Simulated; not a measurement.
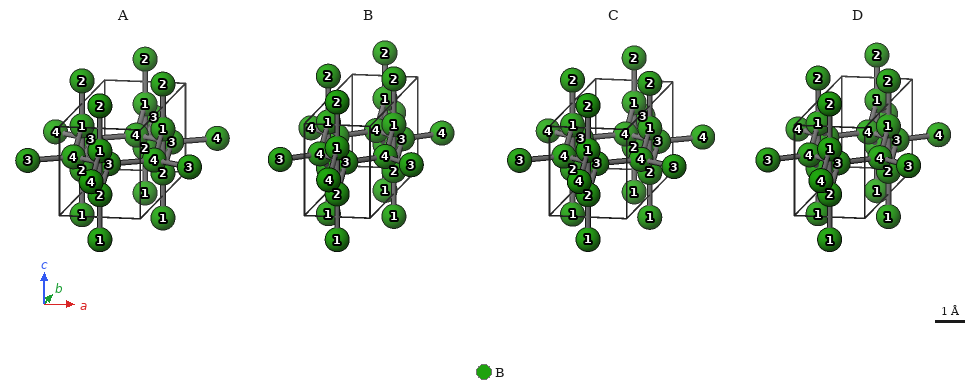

4 geometries from one relaxation of solid B (a generated structure, set up in Cmmm), in shuffled order. Style: ball-and-stick. Shown: the conventional cell (2 times the calculation's cell), slightly off an axis. Lengths and directions refer to the drawn axes.

Method: DFT PBE, scalar-relativistic, plane waves, PAW. Settings: plane-wave cutoff 420 eV; k-point mesh 16 × 16 × 14; occupations gaussian; smearing width 0.1 eV; no spin polarisation; cell and atoms relaxed; force threshold 0.01 eV/Å; at most 80 steps.

Question: Order the frames from highest to lowest energy.

Answer: A, C, D, B. They are steps 0, 3, 5, 15, at +70.4 meV per atom, +60.3 meV per atom, +17.1 meV per atom relative to the last. The largest moves relative to the cell, 0.12 Å, are those of B3 and B4. B3 goes along −b. Cell: a 2.885 → 2.337 Å (−19.0 %), b 8.144 → 8.612 Å (+5.7 %), c 3.177 → 3.282 Å (+3.3 %). Volume −11.5 %. Some distances before and after: B1–B1 2.885 → 2.337 Å, B1–B2 1.571 → 1.649 Å, B3–B4 1.716 → 1.686 Å, B1–B2 (another image) 1.606 → 1.634 Å. Among the angles between lasting bonds that change: B4–B3–B4 114.4° → 87.7°, B1–B3–B4 119.0° → 129.5°, B3–B1–B4 126.9° → 123.8°. The space group stays Cmmm (No. 65). Over 11 accepted moves (15 points after the start) the energy falls by 70.4 meV per atom. Largest force component: 0.14 eV/Å at the start, 0.00071 eV/Å at the end. The pressure goes from −0.04 to 0.00 GPa. The line search rejected the trial steps at points 7, 10 of the run, counted from 0. The SCF was repeated twice at an unchanged geometry on a basis and grid sized afresh for the cell, which shifted the energy by 0.6 meV per atom at most.

Run time: the PBE cell relaxation behind this (4 atoms in its input) took 3.7 min of wall time on one thread of Intel Xeon Platinum 8259CL (Skylake/Cascade Lake), with a peak memory of 0.6 GiB. Launch command: `dft run input.yaml --threads 1 --pin off --max-ram 2560MiB --backend cpu --events-out ev --progress --plain --runs-dir out`. The host was shared, so the time is rough. The program was a development build.
